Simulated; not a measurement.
System: FeSi.

```
Fe Si
1.0
     4.65423    0.00000    0.00000
     0.00000    4.65423    0.00000
     0.00000    0.00000    4.65423
Fe Si
4 4
Direct
  0.50000 0.00000 0.00000
  0.00000 0.50000 0.00000
  0.00000 0.00000 0.50000
  0.50000 0.50000 0.50000
  0.00000 0.00000 0.00000
  0.50000 0.50000 0.00000
  0.50000 0.00000 0.50000
  0.00000 0.50000 0.50000
```

Space group Fm-3m; a structure generated by program, which may or may not match a known phase; computed without spin polarisation.

These are results of an electronic-structure code, DFT PBE, scalar-relativistic, plane waves, PAW, not measurements.

Q: What will maps of the valence pseudo-density and electron localisation function show?

A: Fe–Si (2.33 Å): ρ at the midpoint is about 0.44 e/Å³; the ELF peaks at about 0.70 in the valence shell of Si, 0.9 Å from its nucleus, and is about 0.45 at the midpoint.

Q: Does the calculation give a band gap?

A: It has no gap at the Fermi level in this calculation.

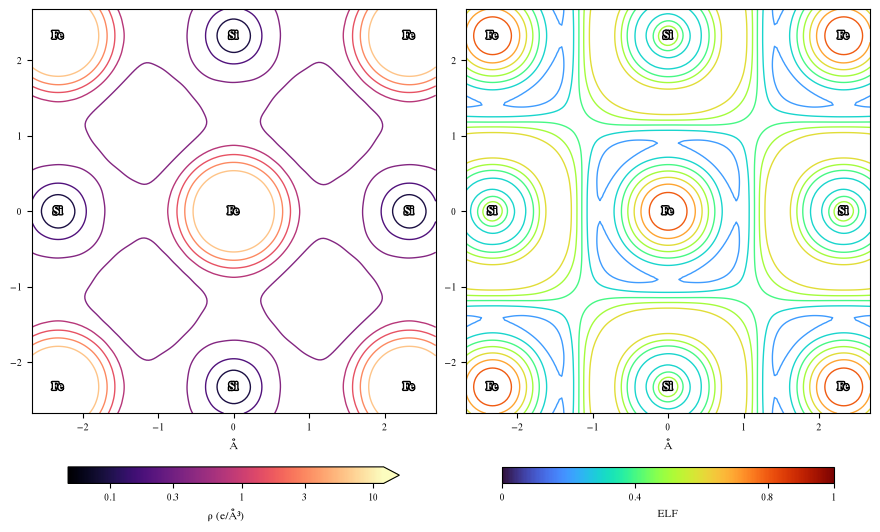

Computed valence pseudo-density and electron localisation function on the (010) plane of the conventional cell, in this order. 

Run time: the PBE cell relaxation behind this (2 atoms in its input) took 25 s (wall time) on one thread of Arm Neoverse V1, with a peak memory of 0.39 GiB. Command: `dft run input.yaml --threads 1 --pin off --max-ram 2560MiB --backend cpu --events-out ev --progress --plain --runs-dir out`. The host was shared with other jobs. The program was a development build.
